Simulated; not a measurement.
```cif
data_structure
_symmetry_space_group_name_H-M 'P 1'
_symmetry_Int_Tables_number 1
_cell_length_a 3.2076
_cell_length_b 4.5721
_cell_length_c 16.1092
_cell_angle_alpha 90.000
_cell_angle_beta 90.000
_cell_angle_gamma 90.000
_cell_volume 236.25
loop_
_atom_site_label
_atom_site_type_symbol
_atom_site_fract_x
_atom_site_fract_y
_atom_site_fract_z
_atom_site_occupancy
In1 In 0.50000 0.00000 0.30114 1
In2 In 0.00000 0.50000 0.80114 1
In3 In 0.00000 0.50000 0.00000 1
In4 In 0.50000 0.00000 0.50000 1
In5 In 0.00000 0.50000 0.19886 1
In6 In 0.50000 0.00000 0.69886 1
Ga1 Ga 0.00000 0.50000 0.40184 1
Ga2 Ga 0.50000 0.00000 0.90184 1
Ga3 Ga 0.50000 0.00000 0.09816 1
Ga4 Ga 0.00000 0.50000 0.59816 1
N1 N 0.00000 0.00000 0.18935 1
N2 N 0.50000 0.50000 0.68935 1
N3 N 0.00000 0.00000 0.39945 1
N4 N 0.50000 0.50000 0.89945 1
N5 N 0.50000 0.50000 0.10055 1
N6 N 0.00000 0.00000 0.60055 1
N7 N 0.50000 0.50000 0.31065 1
N8 N 0.00000 0.00000 0.81065 1
N9 N 0.00000 0.00000 0.00000 1
N10 N 0.50000 0.50000 0.50000 1
```

Space group Immm; a structure generated by program, which may or may not match a known phase.

These are results of an electronic-structure code, DFT PBE, scalar-relativistic, plane waves, PAW, not measurements.

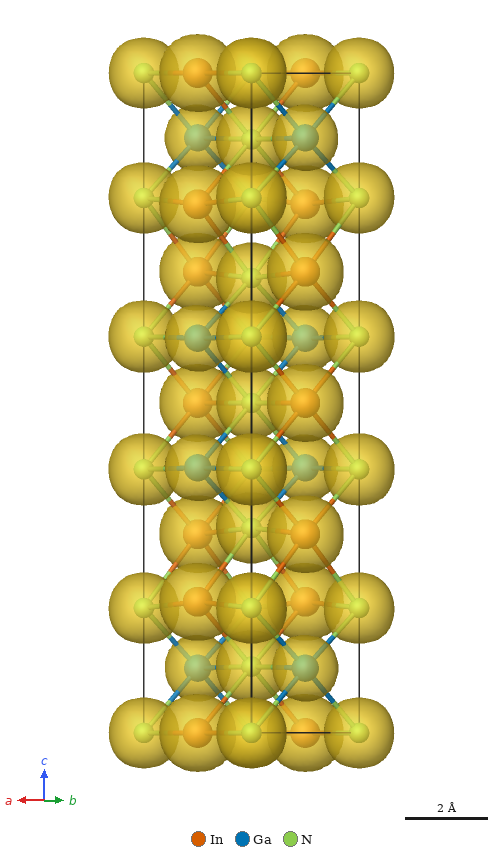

In3Ga2N5. Isosurface of the valence charge density (pseudo) at 0.6 e/Å³ (yellow), seen along [110]. Sticks mark near contacts.

### How is the density connected at this value?

At this value the density breaks into separate islands; it holds about 75 % of the electrons treated as valence (semicore included). It bridges none of the near contacts. It is pinched off along the sampled Ga–N (2.17 Å), In–N (2.25 Å), Ga–N (2.25 Å) and In–N (2.41 Å) contacts. On the grid the lowest density along these lines, outside the cores, is 0.46 e/Å³ (Ga–N, 2.17 Å), 0.47 e/Å³ (In–N, 2.25 Å), 0.39 e/Å³ (Ga–N, 2.25 Å) and 0.35 e/Å³ (In–N, 2.41 Å).

The PBE cell relaxation behind this (10 atoms in its input) took 3.1 min of wall time on 4 threads of Intel Xeon Platinum 8259CL (Skylake/Cascade Lake), with a peak memory of 2.1 GiB. The command was `dft run input.yaml --threads 4 --pin off --max-ram 8192MiB --backend cpu --events-out ev --progress --plain --runs-dir out`. The host was shared, and the program was a development build.
